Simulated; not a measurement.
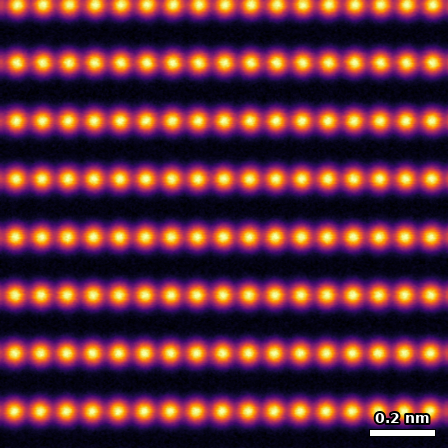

HAADF-like image of a crystal. The image is simulated as a sum over atoms of Z^1.7, blurred by a 0.50 Å probe (no channelling). The display is stretched by a gamma of 0.65; percentages refer to the linear signal. Shot noise and a slight drift were added.

**What two-dimensional lattice does the image show, and how large is its cell?**

The pattern repeats on a rectangular net of 0.8 × 1.8 Å.

**What is the plane group of the image?**

p2mm: mirror lines in two perpendicular directions, with twofold points where they cross.

**How many columns does the smallest repeating cell hold, and how many levels of brightness?**

1 column in the primitive cell of 1.5 Å², all of one brightness.

The crystal is Cu (Fm-3m, No. 225) seen along [210]. Structure: the geometry relaxed with the program, DFT PBE, scalar-relativistic, plane waves, PAW; the starting structure was generated, so it need not be a known form of this composition.

The PBE cell relaxation behind this took 6.5 s (wall time) on one thread (processor not recorded). The program was a development build.
